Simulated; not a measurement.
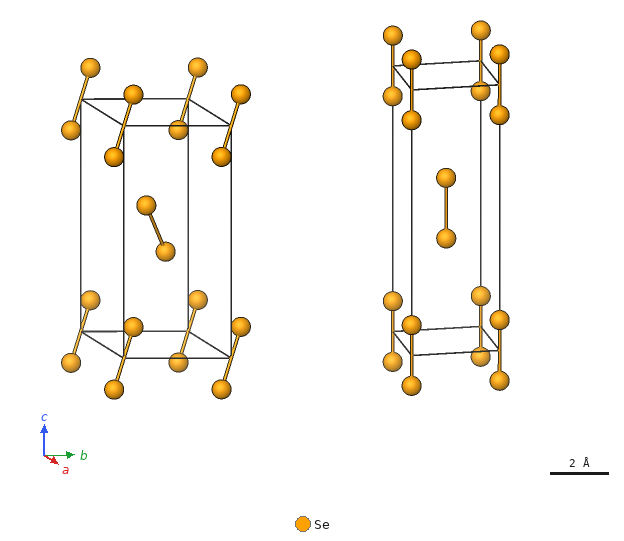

Two geometries of solid Se (built on the iodine_64 type) (coarse preliminary run), drawn at one scale. One is the start of a relaxation, the other its converged end. The picture is a ball-and-stick view of the cell of the calculation, seen slightly off an axis.

All numbers below come from DFT PBEsol, scalar-relativistic, plane waves, PAW. Set-up: plane-wave cutoff 420 eV; k-point mesh 6 × 6 × 2; occupations gaussian; smearing width 0.1 eV; no spin polarisation; cell and atoms relaxed; force threshold 0.04 eV/Å; at most 70 steps.

Question: Which geometry has the lower energy?

Answer: The right one is the relaxed one. Case: iodine type (Cmce, No. 64). The largest moves relative to the cell, 0.67 Å, are those of Se atoms. The volume changes by −12.9 %, with a = b 3.768 → 3.155 Å (−16.3 %), c 8.475 → 9.683 Å (+14.3 %), γ 66.9° → 89.9°. Some distances before and after: Se–Se 3.768 → 3.155 Å, Se–Se 3.066 → 3.449 Å, Se–Se 2.342 → 2.211 Å. The space group, which depends on the tolerance, stays Cmce (No. 64). After 13 accepted moves (17 points after the start) the energy has fallen by 333 meV per atom. The largest force component goes from 0.56 to 0.0069 eV/Å. The pressure goes from −5.74 to −0.24 GPa. The line search rejected the trial steps at points 3, 10, 14 of the run, counted from 0. At 1 point the geometry stayed and the basis and grid were re-selected for the new cell (energy shift of 0.4 meV per atom at most each time).

Limits of the set-up: the k-point mesh may be coarse for a cell with partly filled bands.

The PBEsol cell relaxation behind this (4 atoms in its input) took 83 s (wall time) on one thread (processor not recorded). The program was a development build.
